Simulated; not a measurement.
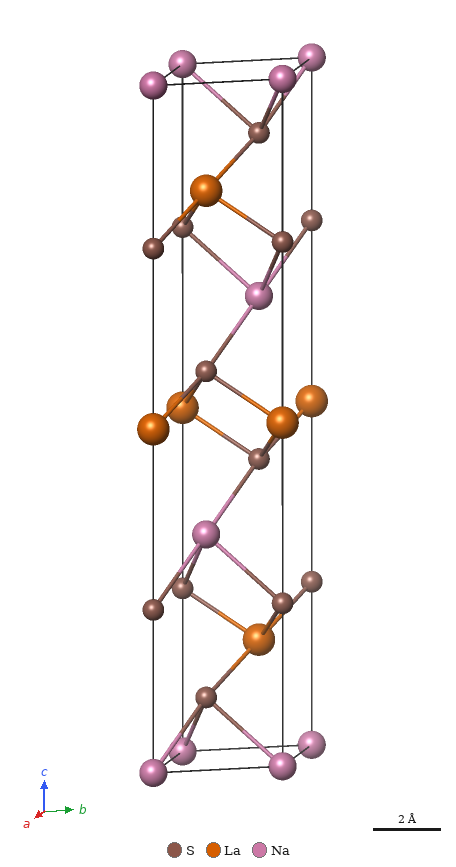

Drawn in the ball-and-stick manner and seen slightly off an axis. Lines trace the edges of the conventional unit cell. Cell: a = 4.10 Å, b = 4.10 Å, c = 21.07 Å, α = 90.00°, β = 90.00°, γ = 120.00°.

Where the cell comes from: a generated cell, made by putting these elements into a known structure type (the compound may or may not exist in this form). No relaxation was applied. A calculation with the program used it as input.

Question: State composition, symmetry and coordination.

Answer: The solid is NaLaS2. The symmetry is that of R-3m (No. 166), on a rhombohedral (trigonal R) lattice. The structure type is α-NaFeO₂ type. One cell contains 3 Na, 3 La, 6 S, 12 atoms in all. About every S there are three La and three Na in a distorted octahedral arrangement (about 2.8 Å to La, 3.1 Å to Na). La bonds to six S in an octahedral arrangement at about 2.8 Å. The Na atoms are each bonded to six S in a distorted octahedral arrangement at about 3.1 Å. With all bonds counted the structure is a three-dimensional framework. Leaving out the bonds to Na, what remains is LaS2 layers parallel to (001).

Computational set-up: DFT, PAW plane waves, PBE, plane waves to 420 eV, k-points about 0.26 Å⁻¹ apart, Gaussian smearing of 0.074 eV, no spin polarisation.

Question: Is the electronic structure metallic or gapped?

Answer: A semiconductor at this level, with a gap of 2.81 eV on the k-mesh.

Question: List the Bader charges.

Answer: Na +0.86 e; La +1.79 e; S -1.33 e.

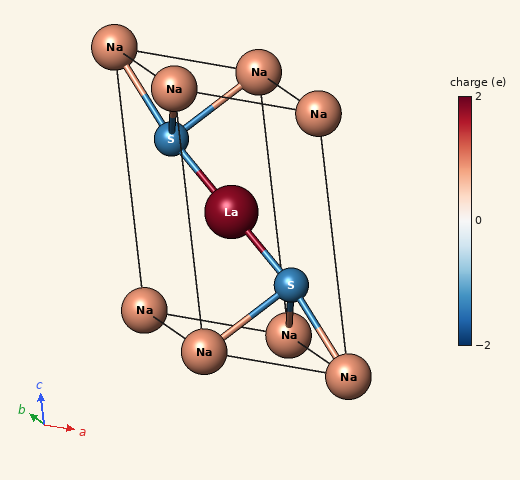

The atoms coloured by those charges. The run's cell of 4 atoms is drawn, so axes and origin can differ from the first picture.

Question: Are forces and stress small enough to call this relaxed?

Answer: No. The largest force is 1.19 eV/Å, on S. The pressure is 4.9 GPa, so the cell would expand.

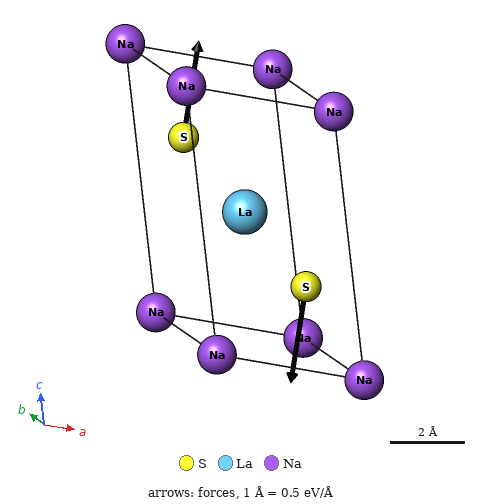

The forces as arrows. The run's cell of 4 atoms is drawn, so axes and origin can differ from the first picture.

Time and hardware: the run behind this (4 atoms in its input) took 32 s of wall time on one thread (processor not recorded). The program was a development build.
